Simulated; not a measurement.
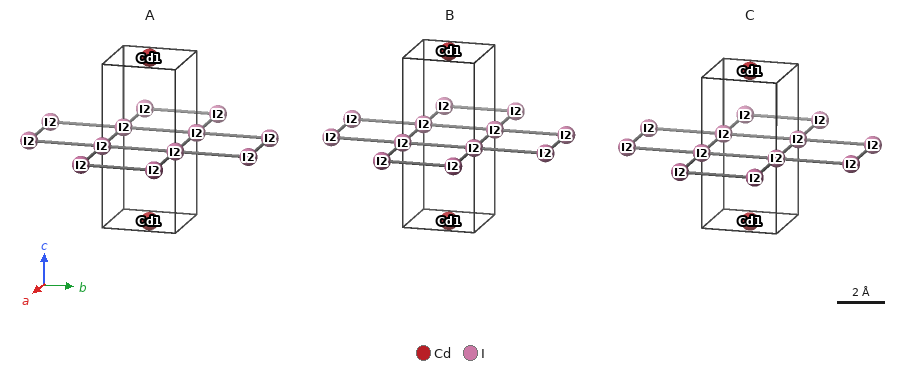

3 geometries from one relaxation of crystalline CdI (a generated structure, set up in P4/mmm) (coarse preliminary run), in shuffled order. Style: ball-and-stick. Shown: the cell of the calculation, slightly off an axis.

All numbers below come from an electronic-structure code, DFT PBE, scalar-relativistic, plane waves, PAW. (plane-wave cutoff 420 eV; k-point mesh 6 × 6 × 4; occupations gaussian; smearing width 0.1 eV; no spin polarisation; cell and atoms relaxed; force threshold 0.04 eV/Å; at most 70 steps)

**Order the frames from highest to lowest energy.**

B, A, C. They are steps 0, 1, 4, at +0.106 eV per cell of the calculation, +38.3 meV per cell of the calculation relative to the last. No atom moves by more than 0.005 Å relative to the cell. Cell: a = b 3.165 → 3.312 Å (+4.6 %), c 7.464 → 6.633 Å (−11.1 %). Volume −2.7 %. Among the contacts that change: I2–I2 3.165 → 3.312 Å. The space group stays P4/mmm (No. 123). Over 3 accepted moves (4 points after the start) the energy falls by 0.106 eV per cell of the calculation. All forces vanish by symmetry, so only the cell relaxes. The pressure goes from 1.44 to −0.11 GPa. The SCF was repeated once at an unchanged geometry on a basis and grid sized afresh for the cell, which shifted the energy by 0.2 meV per cell of the calculation at most. The run took 8.1 s on 1 thread of INTEL(R) XEON(R) PLATINUM 8581C CPU @ 2.30GHz (Emerald Rapids) (shared host), peak memory 0.4 GiB.

Limits of the set-up: without a dispersion correction the spacing of layers or molecules that only dispersion holds together is unreliable.
